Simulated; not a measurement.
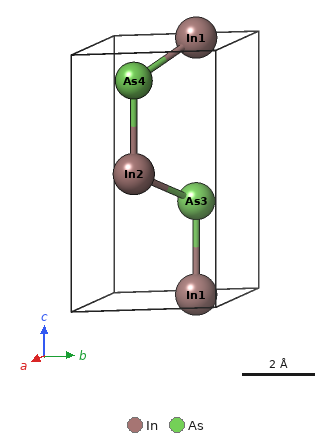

**Figure 1.** The input geometry of run A (ball-and-stick view of the cell of the calculation, seen slightly off an axis; atoms are numbered from 1 in the order of the input).

**Two runs on InAs**

System: InAs (P6₃mc, 4 atoms in the cell).
Method of run A: DFT, r2SCAN, plane waves, PAW, no spin polarisation.

The structure was built on a prototype by a generator. The geometry comes from this level: r2SCAN (a point of a series of strains). Text and figures count atoms from 1; the logs count them from 0 in places.

## Input file, run A
```yaml
crystal:
  lattice:
    - [4.1395765643, 0.0, 0.0]
    - [-2.0697882822, 3.5849784656, 0.0]
    - [0.0, 0.0, 7.2400014672]
  atoms:
    - { symbol: In, position: [0.3333333333, 0.6666666667, 0.0057824463] }
    - { symbol: In, position: [0.6666666667, 0.3333333333, 0.5057824463] }
    - { symbol: As, position: [0.3333333333, 0.6666666667, 0.3692175537] }
    - { symbol: As, position: [0.6666666667, 0.3333333333, 0.8692175537] }
kpoints:
  mp_grid: { grid: [12, 12, 4] }
  band_path:
    path:
      - [0.0, 0.0, 0.0]
      - [0.5, 0.0, 0.0]
      - [0.3333333333, 0.3333333333, 0.0]
      - [0.0, 0.0, 0.5]
      - [0.5, 0.0, 0.5]
      - [0.3333333333, 0.3333333333, 0.5]
      - [0.0, 0.0, -0.055583]
    npoints: 1
hamiltonian:
  xc: r2scan
scf:
  occupations: { method: fermi_dirac, width: 0.02 }
  n_extra_bands: 5
output:
  forces: true
  stress: true
  eigenvalues: true
```

Command:
```bash
dft run input.yaml --threads 4 --pin off --max-ram 4608MiB --backend cpu --events-out ev --progress --plain --runs-dir out
```

Hardware: 4 threads of AMD EPYC (Zen 3), 189 GiB of memory available, shared host.

## Output, shortened to warnings, some set-up lines, iterations and results (run A)
```
Basis set: ecut = 500 eV, 2721 PW (Γ), exchange–correlation on 128×128×216 points (64 copies of the dense FFT grid, shifted against one another)
Symmetry: 12 space group operations
k-points: 57 of 576 (time reversal used)
Initial density: superposition of atomic densities (neutral atoms: chi_scale 0, normalization atom), corrected by the library's trained network
[...]
SCF iter   1: F=—  HF=-20954.160252 eV  |F-HF|=—  |Δ(HF+E_count)|=         —  Δρ=6.12e-3  dr2=2.29e-2  dr2_τ=1.87e-2  ethr=1.77e-3  ⟨swp⟩=6.7  Hψ=8367  notcnv=0
SCF iter   2: F=—  HF=-20954.178655 eV  |F-HF|=—  |Δ(HF+E_count)|=   1.84e-2  Δρ=2.59e-3  dr2=4.47e-3  dr2_τ=1.47e-4  ethr=4.08e-5  ⟨swp⟩=3.0  Hψ=4384  notcnv=0  defer=56
SCF iter   3: F=—  HF=-20954.178994 eV  |F-HF|=—  |Δ(HF+E_count)|=   3.40e-4  Δρ=8.84e-4  dr2=7.91e-4  dr2_τ=1.46e-5  ethr=7.98e-6  ⟨swp⟩=3.0  Hψ=3193  notcnv=0  defer=56
SCF iter   4: F=—  HF=-20954.179116 eV  |F-HF|=—  |Δ(HF+E_count)|=   1.21e-4  Δρ=2.29e-4  dr2=6.20e-5  dr2_τ=1.54e-6  ethr=1.41e-6  ⟨swp⟩=3.0  Hψ=3010  notcnv=0  defer=56
SCF iter   5: F=—  HF=-20954.179139 eV  |F-HF|=—  |Δ(HF+E_count)|=   2.31e-5  Δρ=6.95e-5  dr2=6.60e-6  dr2_τ=9.13e-8  ethr=1.11e-7  ⟨swp⟩=2.0  Hψ=3421  notcnv=0  defer=56
SCF iter   6: F=—  HF=-20954.179143 eV  |F-HF|=—  |Δ(HF+E_count)|=   4.83e-6  Δρ=1.07e-5  dr2=1.22e-7  dr2_τ=4.04e-9  ethr=1.18e-8  ⟨swp⟩=2.0  Hψ=2640  notcnv=0  defer=56
SCF iter   7: F=-20954.179144 eV  HF=-20954.179144 eV  |F-HF|=5.82e-10  |Δ(HF+E_count)|=   1.26e-7  Δρ=2.52e-6  dr2=6.71e-9  dr2_τ=6.73e-10  ethr=1.79e-10  ⟨swp⟩=8.9  Hψ=7982 …
SCF 1 converged in 7 iterations: F = -20954.179144 eV  dr2 = 6.71e-9
NSCF: frozen V_eff on 7 k-points
SCF converged after 7 iterations
Free energy (F): -20954.179144 eV
Harris-Foulkes:  -20954.179144 eV  (|F-HF|=5.82e-10)
Internal energy: -20954.179106 eV  (E = F + TS)
E sigma→0 (E₀):  -20954.179125 eV
Entropy (-TS):   -0.000037 eV (-0.009 meV/atom)
Fermi energy:    8.293145 eV
--- Per-component energies (eV) ---
  E_band       = -641.861802
  E_kinetic    = 695.457508
  E_local      = -6482.066007  (includes V_loc(G=0)·N_el)
  E_nonlocal   = -603.907300
  E_hartree    = 3148.414573
  E_xc         = -551.010971
  E_vxc        = -383.065260  (∫ρ·V_xc dr)
  E_paw        = -12066.285278  (= ΣΔE_a)
  E_vpaw       = -188.646088  (= ΣTr[D̂ρ^β])
  E_aug_tail   = 0.000004  (compensation charges beyond the density's cutoff)
  E_vtau       = 23.533736  (kinetic-family band-sum trace: ∫τ·v_τ [+ j·A + Jᵃ·Aᵃ] dr)
  E_ewald      = -5093.797913
  E_core_change = -0.983724  (= ΣΔE_core)
  E_smearing   = -0.000037  (= −TS)
  E_closure    = -0.000000  (closes the sum)
  Σ components = -20954.179144   (vs F -20954.179144, Δ=0.00e0)
--- Forces (eV/Å), atoms counted from 1 ---
  atom   1  In     0.00000000    -0.00000000    -0.00119046
  atom   2  In    -0.00000000     0.00000000    -0.00119046
  atom   3  As     0.00000000    -0.00000000     0.00119451
  atom   4  As     0.00000000     0.00000000     0.00119451
  max |Σ_I F_I| component: 8.10e-6 eV/Å
--- Stress (GPa, compression-positive) ---
        5.598632       0.000000       0.000000
        0.000000       5.598632       0.000000
        0.000000       0.000000       0.081294
  P = ⅓ Tr σ = 3.7595 GPa (37.595 kbar)
```

Run B used a changed input.

## The two runs side by side

```csv
quantity,run A,run B
outcome,converged,converged
free energy per atom (eV),−5238.5448,−5227.1640
gap on the mesh (eV),0.12,0.00
pressure (GPa),3.76,5.76
largest force (eV/Å),0.001,0.034
SCF iterations,7,7
irreducible k-points,57,57
plane waves at Γ,2721,2053
wall time (shared host),25 s,11 s
```

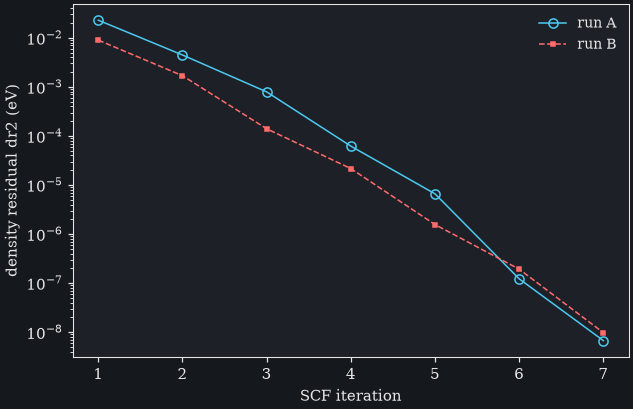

**Figure 2.** Convergence of the two runs: density residual dr2 against the SCF iteration. Run A takes 7 iterations in all, and run B takes 7.

Which change of the input explains these differences?

The change (lines with − go, lines with + come):
```diff
-  xc: r2scan
+  xc: pbe
```

The total energies belong to different methods, so their difference says nothing on which is more stable or more accurate. The gap of 0.12 eV on the mesh closes. The pressure goes from 3.76 to 5.76 GPa. The largest force goes from 0.001 to 0.034 eV/Å. The functional changes from r2SCAN to PBE. The number of SCF iterations is the same. The default cutoff goes from 500 to 420 eV with the change. The plane waves at Γ go from 2721 to 2053. On the same kind of shared host run B took about 0.44 times as long.

## Output, shortened to warnings, some set-up lines, iterations and results (run B)
```
Basis set: ecut = 420 eV, 2053 PW (Γ), exchange–correlation on 60×60×100 points (8 copies of the dense FFT grid, shifted against one another)
Symmetry: 12 space group operations
k-points: 57 of 576 (time reversal used)
Initial density: superposition of atomic densities (neutral atoms: chi_scale 0, normalization atom), corrected by the library's trained network
[...]
SCF iter   1: F=—  HF=-20908.659956 eV  |F-HF|=—  |Δ(HF+E_count)|=         —  Δρ=2.03e-3  dr2=8.98e-3  ethr=1.77e-3  ⟨swp⟩=6.6  Hψ=8082  notcnv=0
SCF iter   2: F=—  HF=-20908.656128 eV  |F-HF|=—  |Δ(HF+E_count)|=   3.83e-3  Δρ=9.15e-4  dr2=1.69e-3  ethr=1.60e-5  ⟨swp⟩=2.0  Hψ=3441  notcnv=0  defer=56
SCF iter   3: F=—  HF=-20908.655899 eV  |F-HF|=—  |Δ(HF+E_count)|=   2.29e-4  Δρ=2.89e-4  dr2=1.40e-4  ethr=3.02e-6  ⟨swp⟩=2.0  Hψ=2480  notcnv=0  defer=56
SCF iter   4: F=—  HF=-20908.655940 eV  |F-HF|=—  |Δ(HF+E_count)|=   4.06e-5  Δρ=1.14e-4  dr2=2.16e-5  ethr=2.51e-7  ⟨swp⟩=2.8  Hψ=3142  notcnv=0  defer=56
SCF iter   5: F=—  HF=-20908.655947 eV  |F-HF|=—  |Δ(HF+E_count)|=   7.71e-6  Δρ=3.21e-5  dr2=1.56e-6  ethr=3.86e-8  ⟨swp⟩=2.0  Hψ=3422  notcnv=0  defer=56
SCF iter   6: F=—  HF=-20908.655948 eV  |F-HF|=—  |Δ(HF+E_count)|=   8.18e-7  Δρ=1.43e-5  dr2=1.92e-7  ethr=2.78e-9  ⟨swp⟩=2.0  Hψ=3422  notcnv=0  defer=56
SCF iter   7: F=-20908.655949 eV  HF=-20908.655949 eV  |F-HF|=1.28e-8  |Δ(HF+E_count)|=   3.33e-7  Δρ=3.06e-6  dr2=9.75e-9  ethr=1.79e-10  ⟨swp⟩=8.1  Hψ=8106  notcnv=0
SCF 1 converged in 7 iterations: F = -20908.655949 eV  dr2 = 9.75e-9
NSCF: frozen V_eff on 7 k-points
SCF converged after 7 iterations
Free energy (F): -20908.655949 eV
Harris-Foulkes:  -20908.655949 eV  (|F-HF|=1.28e-8)
Internal energy: -20908.655828 eV  (E = F + TS)
E sigma→0 (E₀):  -20908.655888 eV
Entropy (-TS):   -0.000120 eV (-0.030 meV/atom)
Fermi energy:    8.451053 eV
--- Per-component energies (eV) ---
  E_band       = -604.527609
  E_kinetic    = 696.051050
  E_local      = -6474.819069  (includes V_loc(G=0)·N_el)
  E_nonlocal   = -606.430537
  E_hartree    = 3142.099257
  E_xc         = -590.111738
  E_vxc        = -358.681614  (∫ρ·V_xc dr)
  E_paw        = -11981.646948  (= ΣΔE_a)
  E_vpaw       = -144.842023  (= ΣTr[D̂ρ^β])
  E_aug_tail   = 0.000069  (compensation charges beyond the density's cutoff)
  E_ewald      = -5093.797913
  E_smearing   = -0.000120  (= −TS)
  E_closure    = 0.000000  (closes the sum)
  Σ components = -20908.655949   (vs F -20908.655949, Δ=0.00e0)
--- Forces (eV/Å), atoms counted from 1 ---
  atom   1  In    -0.00000000    -0.00000000     0.03425321
  atom   2  In     0.00000000     0.00000000     0.03425321
  atom   3  As     0.00000000    -0.00000000    -0.03424534
  atom   4  As    -0.00000000     0.00000000    -0.03424534
  max |Σ_I F_I| component: 1.57e-5 eV/Å
--- Stress (GPa, compression-positive) ---
        7.440142       0.000000       0.000000
        0.000000       7.440142       0.000000
        0.000000       0.000000       2.398036
  P = ⅓ Tr σ = 5.7594 GPa (57.594 kbar)
```
